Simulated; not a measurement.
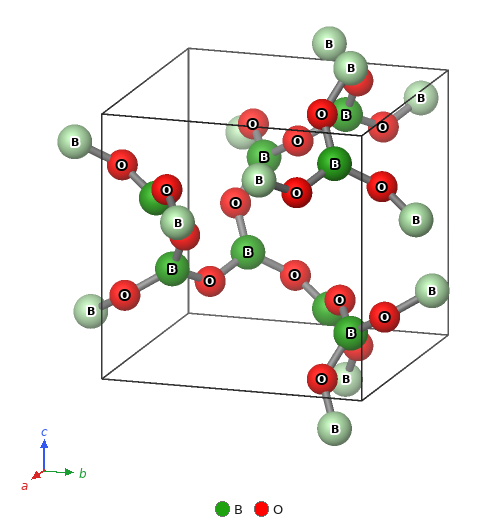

Shown here is a ball-and-stick view of the crystal, taken slightly off an axis. Atoms at the boundary of the conventional unit cell (the box) are drawn once for each face, edge or corner they touch. Outside the box, the atoms bonded to those within are drawn, in fainter colours. Cell: a = 6.91 Å, b = 6.91 Å, c = 6.91 Å, α = 90.00°, β = 90.00°, γ = 90.00°.

The model was built from a structure type filled with these elements by a generator (whether the compound takes this form wasn't checked). Earlier steps of the study may have refined or changed the cell and positions. It was run through an electronic-structure code as a DFT input.

Explain the picture.

Chemical formula B$_{2}$O$_{3}$. The atoms follow space group I2_13 (No. 199); the Bravais lattice is body-centred cubic. There are 20 atoms in the cell: 8 B, 12 O. B is coordinated by three O in a trigonal planar arrangement at about 1.4 Å. Around each O lie two B in a bent arrangement at about 1.4 Å. The bonds build a three-dimensional framework.

Level of theory: DFT PBE, scalar-relativistic, plane waves, PAW. Settings were an energy cutoff of 420 eV, k-points about 0.21 Å⁻¹ apart, Gaussian smearing of 0.02 eV, no spin polarisation.

What is the electronic character?

An insulator at this level, with a gap of 6.03 eV, indirect.

List the Bader charges.

B +2.38 e; O -1.59 e.

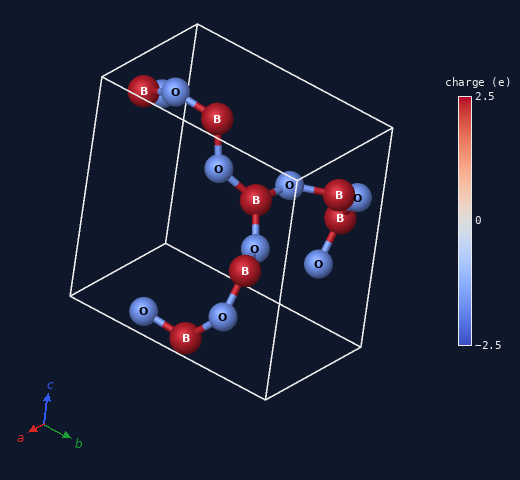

The atoms coloured by those charges. The run's cell of 10 atoms is drawn, so axes and origin can differ from the first picture.

Can this geometry be taken as optimised?

Yes. All forces vanish to within 0.01 eV/Å. The pressure is 0.0 GPa, close to zero.

Timing: the PBE single point behind this (10 atoms in its input) took 43 s of wall time on 4 threads of Arm Neoverse V2, with a peak memory of 0.72 GiB. Launch command: `dft run input.yaml --threads 4 --pin off --max-ram 8192MiB --backend cpu --events-out ev --progress --plain --runs-dir out`. The host was shared with other jobs. The program was a development build.
